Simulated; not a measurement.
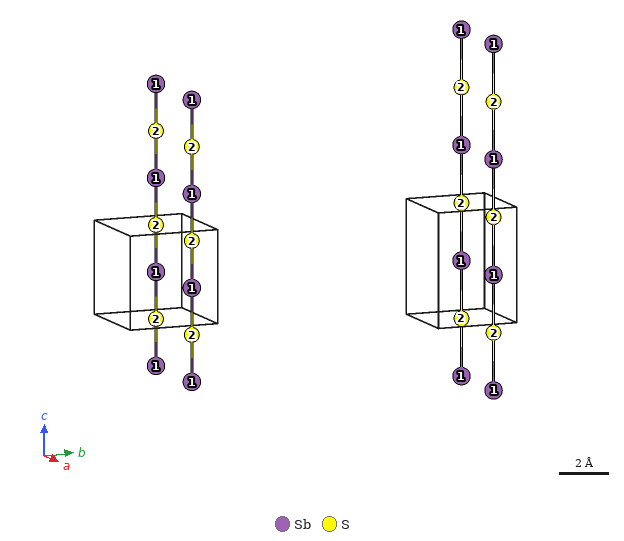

Two geometries of a crystal of SbS (a generated structure, set up in P4/mmm) (coarse preliminary run), drawn at one scale. One is the start of a relaxation, the other its converged end. A ball-and-stick model of the cell of the calculation, repeated 2 × 1 × 2 with one cell outlined, seen slightly off an axis.

The calculation used an electronic-structure code, DFT PBE, scalar-relativistic, plane waves, PAW. Set-up: plane-wave cutoff 420 eV; k-point mesh 4 × 4 × 4; occupations gaussian; smearing width 0.1 eV; no spin polarisation; cell and atoms relaxed; force threshold 0.04 eV/Å; at most 70 steps.

> Which geometry has the lower energy?

The right one is the relaxed one. Over 9 accepted moves (11 points after the start) the energy falls by 4.841 eV per cell of the calculation. All forces vanish by symmetry, so only the cell relaxes. Pressure: 46.98 GPa at the start and −0.02 GPa at the end. At 2 points the geometry stayed and the basis and grid were re-selected for the new cell (energy shift of 15.8 meV per cell of the calculation at most each time). No atom moves by more than 0.005 Å relative to the cell. The volume changes by −1.7 %, with a = b 3.914 → 3.500 Å (−10.6 %), c 3.964 → 4.870 Å (+22.9 %). Near-neighbour distances that change, for instance: Sb1–S2 1.982 → 2.435 Å. The space group stays P4/mmm (No. 123). Cost: 24 s on 1 thread of AMD EPYC (Zen 3) (shared host), peak memory 0.34 GiB.

Limits of the set-up: the k-point mesh may be coarse for a cell with partly filled bands.
